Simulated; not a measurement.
System: NaI, space group P6_3/mmc, 4 atoms in the cell, relaxed with r2SCAN; a = 5.416 Å, c = 6.462 Å (hexagonal axes). Starting point: PBE, built-in PAW set, no spin polarisation, no spin-orbit coupling, 6×6×2 k mesh, 420 eV cutoff, fixed occupations. Many-body step: G0W0 with empty bands 266, screening cutoff 80 eV and frequency treatment contour deformation.

In PBE the smallest gap over these k points is 3.56 eV, with direct gaps of 3.56 eV at Γ, 5.34 eV at M and 5.66 eV at L.

What does G0W0 give?

Over the k points that were corrected, the smallest gap goes from 3.56 eV in PBE (direct at Γ) to 5.52 eV in G0W0 (direct at Γ), a change of +1.96 eV (+55 %). Counted from the valence top, the lowest empty level moves by +1.96 eV at Γ, +2.01 eV at M and +1.95 eV at L; over the 14 points that were corrected the shifts run from +1.92 to +2.15 eV: a spread of 0.23 eV on a mean of 2.00 eV, so one scissor shift describes this level only roughly. The top filled level also moves against the valence top, by −0.11 eV at A. The quasiparticle weight (renormalisation factor) lies between 0.79 and 0.85 for the top filled and first empty levels.

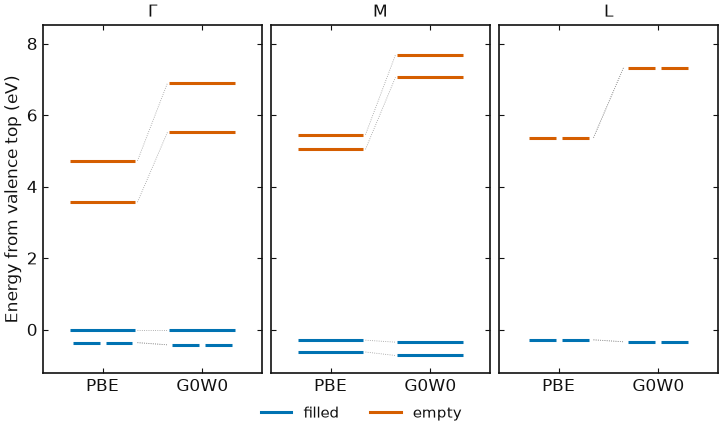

Levels at Γ, M and L in PBE and in G0W0, each set counted from its own valence top. Degenerate partners of corrected states are drawn at the same energy.

| k point | PBE direct gap (eV) | G0W0 direct gap (eV) |
| --- | --- | --- |
| Γ | 3.56 | 5.52 |
| M | 5.34 | 7.41 |
| L | 5.66 | 7.67 |

The k mesh is coarse (spacing up to 0.49 Å⁻¹), so the values aren't converged. Spin-orbit coupling is left out, which matters for I. The usual form of NaI is rocksalt. Bands, cutoffs and mesh are finite, so these values aren't at the basis limit.

The run behind this (4 atoms in its input) took 3.6 min of wall time on 2 threads of Arm Neoverse V2, with a peak memory of 0.79 GiB. Launch command: `dft run input.yaml --threads 2 --pin off --max-ram 3686MiB --backend cpu --events-out ev --progress --plain --runs-dir out`. The host was shared, and the program was a development build.
